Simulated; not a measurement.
System: zincblende MgSe, space group F-43m (No. 216), 2 atoms in the primitive cell, relaxed with r2SCAN; cubic a = 5.947 Å. Run without spin-orbit coupling: PBE, built-in PAW set, 8×8×8 k mesh, 420 eV cutoff, Fermi-Dirac smearing of 0.02 eV. Run with it: PBE, built-in PAW set, 8×8×8 k mesh, 420 eV cutoff, fixed occupations. Neither carries moments.

Without spin-orbit coupling the direct gap is 2.65 eV at Γ.

What does spin-orbit coupling change near the gap?

Answer. The threefold valence top at Γ (six states with spin) splits into a fourfold level on top and a twofold one 0.39 eV below it, the split-off level. The vertical gap goes from 2.65 to 2.52 eV at Γ. A third of the splitting is 0.13 eV, which accounts for the change at Γ: the fourfold level rises by about that much. The smallest gap over all k points computed narrows from 2.65 eV (valence top at Γ, conduction bottom at Γ) to 2.52 eV.

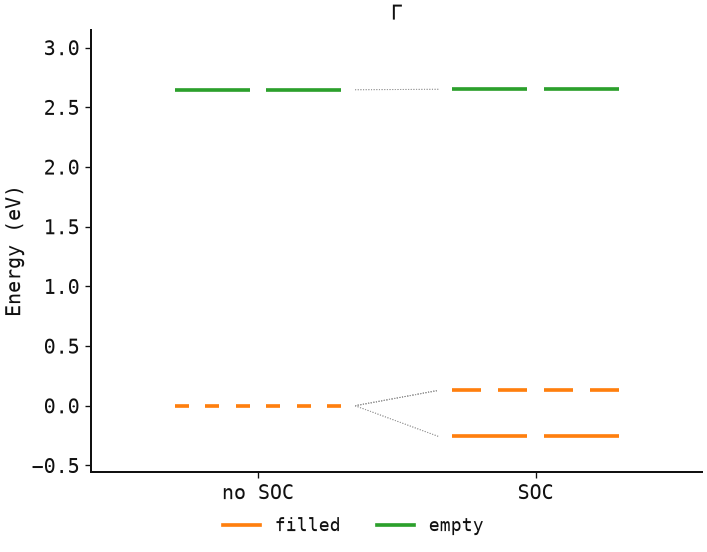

Levels at Γ, each bar one state with spin counted. Zero is the valence top without spin-orbit coupling, and the two sets are aligned on the mean of the six top valence states at Γ.

LDA, GGA and most meta-GGA functionals understate gaps. The usual form of MgSe is rocksalt.

Cost: of two timed runs behind this (inputs of 2 atoms), the shorter took 1.2 s of wall time and the longer 7.6 s, on 2 to 4 threads of Arm Neoverse V1 or Intel Xeon Platinum 8375C (Ice Lake). Of these: PBE single point, 1.2 s on 4 threads. The hosts were shared with other jobs. The program was a development build.
